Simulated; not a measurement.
Ru (Im-3m, No. 229): the input geometry of a calculation; the starting structure was generated, so it need not be a known form of this composition.

```
CELL_PARAMETERS angstrom
3.10478 0.00000 0.00000
0.00000 3.10478 0.00000
0.00000 0.00000 3.10478
ATOMIC_POSITIONS crystal
Ru 0.00000 0.00000 0.00000
Ru 0.50000 0.50000 0.50000
```

Q: What will a HAADF-like image along [110] show? Simulation: incoherent imaging, intensity Z^1.7 per atom, probe width 0.71 Å, thin sample. The probe carries 25 % of its weight in a tail 2.5 times as wide. The display is stretched by a gamma of 0.8; percentages refer to the linear signal.

A: The columns repeat on a rectangular net of 1.55 × 2.20 Å (plane group p2mm). All columns are alike (Ru). The shortest distance between visible columns is 1.55 Å in projection. Along the beam the structure repeats every 4.39 Å (by the cell; the image doesn't show it).

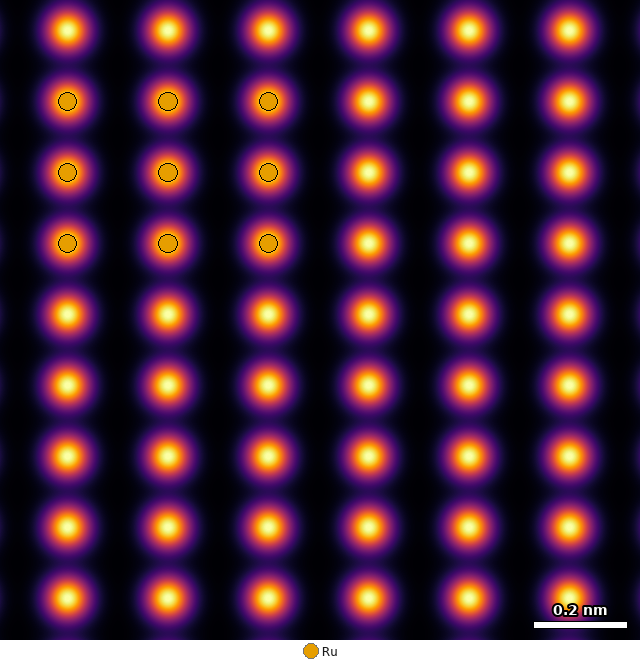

The simulated image, with the columns of the model marked in one corner.

Cost: the calculation behind this took 1.4 s of wall time on 2 threads (processor not recorded). The program was a development build.
